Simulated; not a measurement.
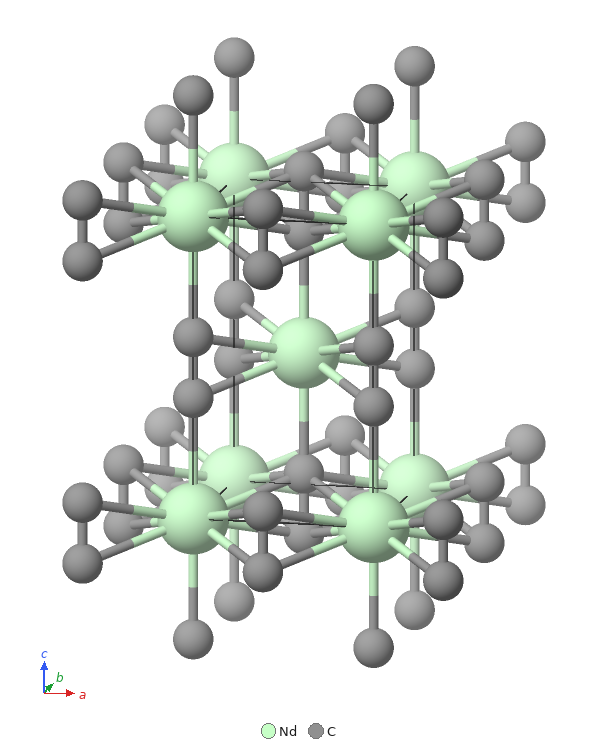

Crystal structure, ball-and-stick style, seen slightly off an axis. The edges of the conventional unit cell are marked. Some atoms of the next cells are drawn as well.

Edges and angles: a = 3.821 Å, b = 3.821 Å, c = 6.387 Å, α = 90.00°, β = 90.00°, γ = 90.00°.

The composition is NdC₂.

Q: Which of the Bravais lattices applies?

A: Body-centred tetragonal.

Q: Determine the space group.

A: I4/mmm (No. 139), with Nd on 2a and C on 4e.

Q: Which atoms are bonded to C?

A: Each C has five Nd and one C (about 2.6 to 2.8 Å to Nd, 1.3 Å to C).

Q: To which atoms is each Nd bonded?

A: Ten C at about 2.6 to 2.8 Å.

The structure was taken from a structure type known for this compound. Earlier steps of the study, as a rule a relaxation of our own, may have changed the cell and positions, so they can lie some per cent off the listed ones. An electronic-structure calculation with the program was run on it.

Cost: the r2SCAN single point behind this (3 atoms in its input) took 26 s on 8 threads of Arm Neoverse N1, with a peak memory of 0.85 GiB. The host was shared, so the time is rough. The program was a development build.
